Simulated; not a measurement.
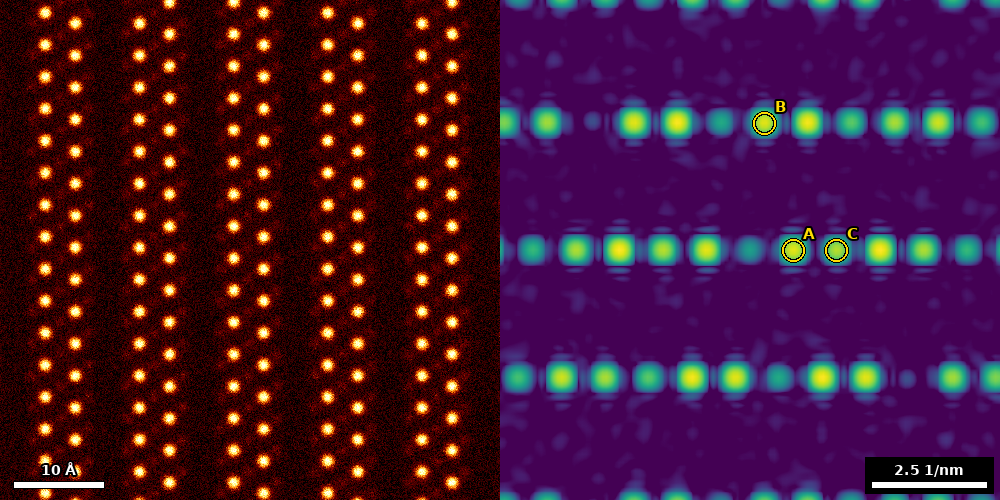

Dark-field STEM-like image of a crystal. The image is simulated as a sum over atoms of Z^1.7, blurred by a 0.90 Å probe (no channelling). The probe carries 15 % of its weight in a tail 2.5 times as wide. The display is stretched by a gamma of 0.65; percentages refer to the linear signal. Shot noise was added.

The right panel is the modulus of the image's Fourier transform on a logarithmic scale.

> Which lattice spacings do the marked spots stand for, and what angle do A and B enclose?

A: 10.5 Å, B: 3.5 Å, C: 5.2 Å; A and B enclose about 84°.

The crystal is Th2S3 (R-3m, No. 166) along [100]; the spots are (0 0 -3), (0 1 -1) and (0 0 -6). Model: coordinates from a relaxation at fixed volume with DFT PBE, scalar-relativistic, plane waves, PAW; the starting structure was generated, so it need not be a known form of this composition.

Time and hardware: the PBE fixed-volume relaxation behind this (5 atoms in its input) took 97 s on 4 threads (processor not recorded). The program was a development build.
